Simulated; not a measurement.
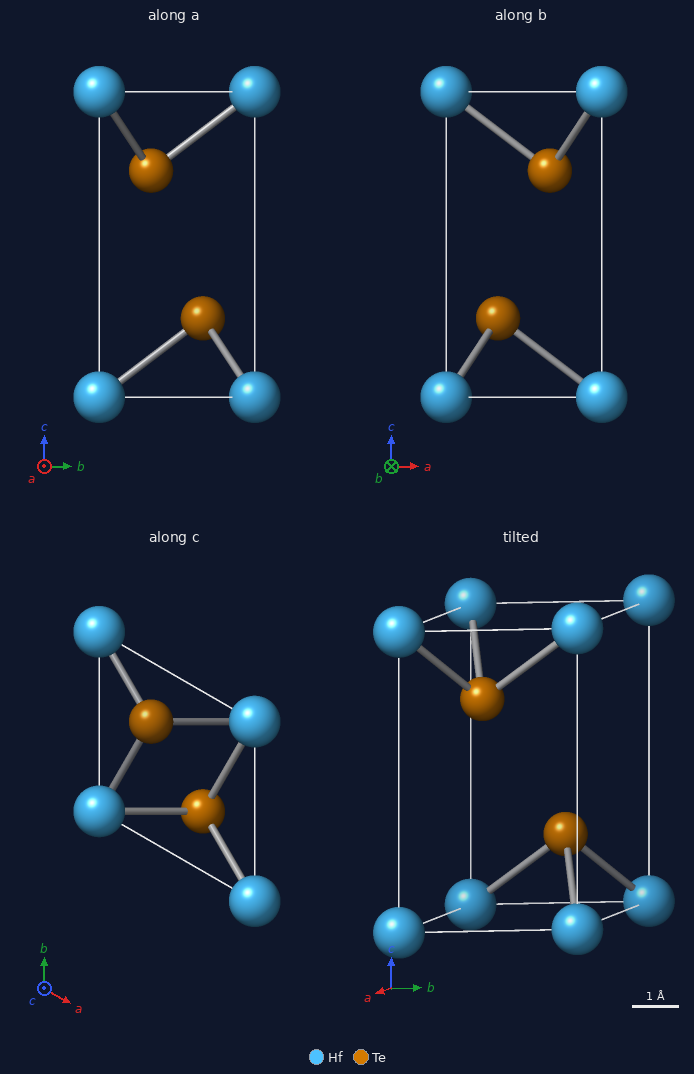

The figure gives a ball-and-stick picture of the atoms, viewed along the a axis, along the b axis, along the c axis and slightly off an axis. The edges of the conventional unit cell are marked.

Lattice parameters: a = 3.974 Å, b = 3.974 Å, c = 6.760 Å, α = 90.00°, β = 90.00°, γ = 120.00°.

**Set out the cell and atoms as a table of Wyckoff sites, with free fractional coordinates to two decimals.**

Space group P-3m1 (No. 164).
```
atom  site       x       y     z
  Hf    1a    0.00    0.00  0.00
  Te    2d  0.3333  0.6667  0.26
```

The cell started as a structure type filled with these elements by a generator (whether the compound takes this form wasn't checked). Cell shown after relaxation with DFT, r2SCAN+rVV10, plane waves, PAW.

Time and hardware: the r2SCAN+rVV10 relaxation behind this (3 atoms in its input) took 81 s (wall time) on 2 threads (processor not recorded). The program was a development build.
